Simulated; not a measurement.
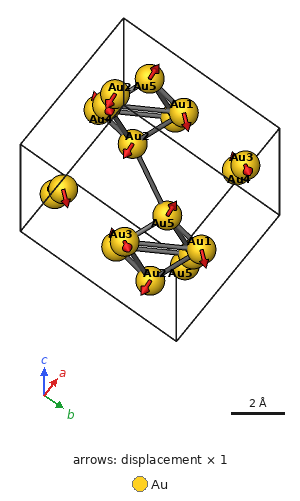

This is a relaxation of a crystal of Au (built on the S_148 type) (coarse preliminary run). The starting structure is drawn; red arrows show the displacements (the part carried along by the change of the cell is left out), at their true length.

The picture is a ball-and-stick view of the conventional cell (3 times the calculation's cell), seen from a free direction. Lengths and directions refer to the drawn axes.

Case: S type (R-3, No. 148).

All numbers below come from an electronic-structure code, DFT PBE, scalar-relativistic, plane waves, PAW. Settings: plane-wave cutoff 420 eV; k-point mesh 6 × 6 × 6; occupations gaussian; smearing width 0.1 eV; no spin polarisation; cell and atoms relaxed; force threshold 0.04 eV/Å; at most 70 steps.

What did the optimiser do to the structure, and how much energy did it gain?

Answer. Over 10 accepted moves (12 points after the start) the energy falls by 7460 meV per atom. The largest force component goes from 31 to 0.0051 eV/Å. The pressure goes from 180.57 to −0.24 GPa. At 2 points the geometry stayed and the basis and grid were re-selected for the new cell (energy shift of 5.5 meV per atom at most each time). The largest moves relative to the cell, 0.78 Å, are those of Au atoms. The volume changes by −1.3 %, with a = b 10.009 → 9.041 Å (−9.7 %), c 3.928 → 4.749 Å (+20.9 %). Among the contacts that change: Au–Au 4.008 → 2.968 Å, Au–Au 1.922 → 2.906 Å, Au–Au 3.547 → 2.904 Å, Au–Au 3.201 → 2.810 Å. New near contacts form: Au–Au (4.01 → 2.97 Å). Bond angles that change, for instance: Au–Au–Au 102.6° → 59.8°, Au–Au–Au 106.2° → 84.4°, Au–Au–Au 161.3° → 140.3°. The space group (tolerance 0.01 Å) goes from R-3 (No. 148) to R-3c (No. 167).

Timing: the PBE cell relaxation behind this (6 atoms in its input) took 34 s of wall time on 4 threads (processor not recorded). The program was a development build.
